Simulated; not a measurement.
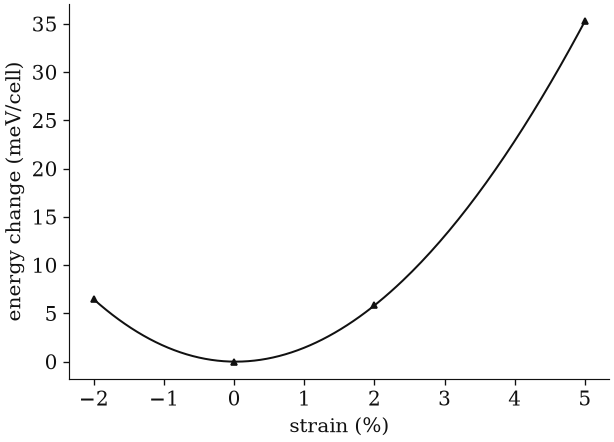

Calculation: a free-standing sheet under strain in its plane, atoms relaxed at each strain, energy counts from the given unstrained cell, the sheet is isolated along c, plane waves with PAW datasets, Γ-centred k mesh. Level: PBE with D3(BJ), no spin polarisation.

- wave cutoff: 420 eV
- k mesh: 12×12×1
- occupations: Gaussian
- smearing width: 0.01 eV
- boundary: isolated
- strain kind: along x

The given structure:
```yaml
crystal:
  lattice:
    - [4.69610, 0.00000, 0.00000]
    - [-2.34800, 4.06690, 0.00000]
    - [0.00000, 0.00000, 28.00000]
  atoms:
    - { symbol: Hg, position: [0.33333, 0.66667, 0.50980] }
    - { symbol: Te, position: [0.66667, 0.33333, 0.49020] }
```

Figure. Energy change against strain for HgTe (a slab or sheet, periodic in two directions).

The energy rises on both sides of the starting structure, which is therefore the lowest of these points. The energy change is 6.45 meV/cell at strain −2 % and 35.28 meV/cell at 5 %; the lowest computed point is at strain 0 % (0.00 meV/cell).

Note: a crossing between the sampled k points may be missed; xc potential rough in thin density.

Wall time of the runs with 2 atoms in the input: PBE+D3(BJ) cell relaxation, 2.6 min on one thread of Intel Xeon Platinum 8259CL (Skylake/Cascade Lake); PBE+D3(BJ) relaxation (3 runs), 3 to 4.6 min each on one thread of Arm Neoverse V1. Each time covers all that its run computed. The hosts were shared, so the times are rough. The program was a development build.
